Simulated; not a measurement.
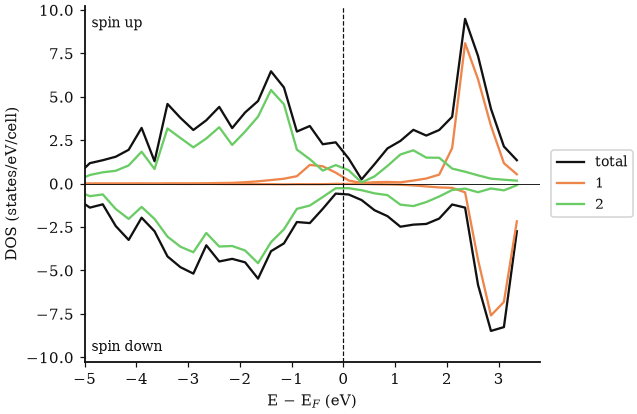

Density of states. Energies are counted from the Fermi level. The partial curves are projected on Löwdin-orthogonalised atomic shells. Spin-down states are drawn negative.

Calculation on CeCo₃B₂, space group P6/mmm, 6 atoms in the cell, a structure borrowed from another compound.

Computed with an electronic-structure code: DFT with PBE, PAW plane waves, Ueff = 2.9 eV on Ce f; Ueff = 2.69 eV on Co d, spin-polarised, 4×4×6 k mesh, 420 eV cutoff, Fermi-Dirac smearing of 0.1 eV.

The numbered curves are projections. Which is which? The candidates: Ce 4f, Co 3d.

Answer. 1 is Ce 4f; 2 is Co 3d.

What is the density of states at the Fermi level?

Answer. It is a metal. The density of states at the Fermi level isn't well fixed here: it changes fast, and within 0.3 eV it runs from 1.4 to 3.4 per eV and cell.

The run may have settled in a state above the lowest, so this need not be the ground state. The structure was built from a prototype or by substitution, so it need not be a known phase. The cell is at −7 GPa in this functional.

The run behind this (6 atoms in its input) took 1.9 min of wall time on one thread (processor not recorded). The program was a development build.
